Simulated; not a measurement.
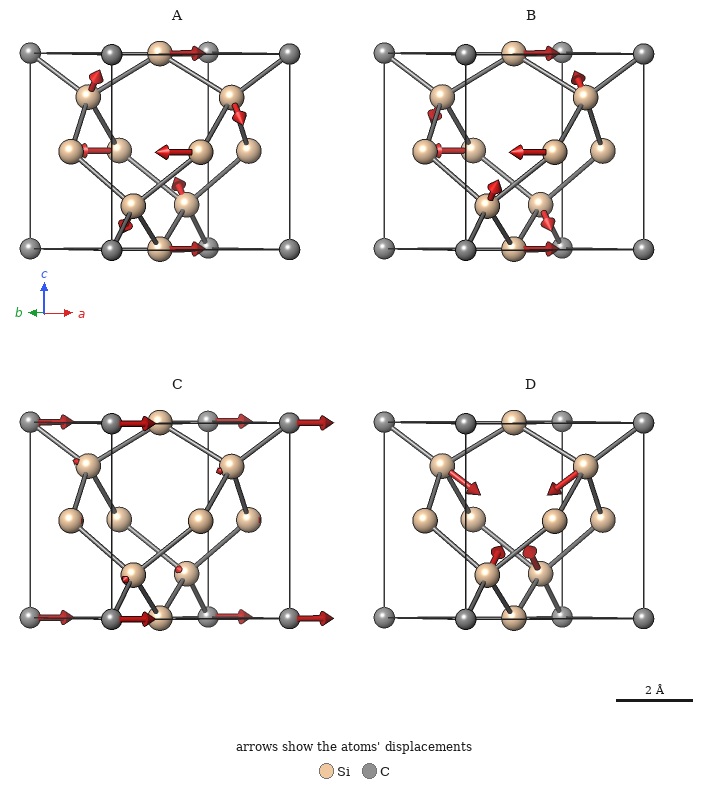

Four optical modes of a crystal of Si$_{7}$C (a generated structure) at the zone centre, in no order (one member of each degenerate set). The red arrows give the relative displacements of the atoms. Style: ball-and-stick. Shown: the cell of the calculation, from a free direction.

Level of theory: DFT PBEsol, scalar-relativistic, plane waves, PAW. (plane-wave cutoff 420 eV; k-point mesh 8 × 8 × 8; occupations fermi dirac; smearing width 0.15 eV; no spin polarisation)

The frequencies depend somewhat on the k-mesh and the smearing.

Q: Rank the modes by frequency, softest first.

A: A (153 cm⁻¹), D (420 cm⁻¹), B (480 cm⁻¹), C (590 cm⁻¹). A, T₁: The C atoms stay at rest; atoms of one kind move against one another, with no net shift of any sublattice; it mainly bends the Si–Si, C–Si bonds. D, A₁: The Si (3c) and C atoms stay at rest; atoms of one kind move against one another, with no net shift of their sublattice; it stretches short C–Si bonds (2.00 Å). B, T₁: The C atoms stay at rest; atoms of one kind move against one another, with no net shift of any sublattice; of the bonds it mainly stretches Si–Si, some lengthening while others shorten. C, T₂: The kinetic energy is shared as C 78 %, Si 22 %. The crystal is metallic in this run.

Timing: the PBEsol phonon run behind this needed 1.7 min of wall time on 4 threads of Intel Xeon Platinum 8259CL (Skylake/Cascade Lake), with a peak memory of 3.2 GiB. Launch command: `dft run input.yaml --threads 4 --pin off --max-ram 12288MiB --backend cpu --events-out ev --progress --plain --runs-dir out`. The host was shared with other jobs. The program was a development build.
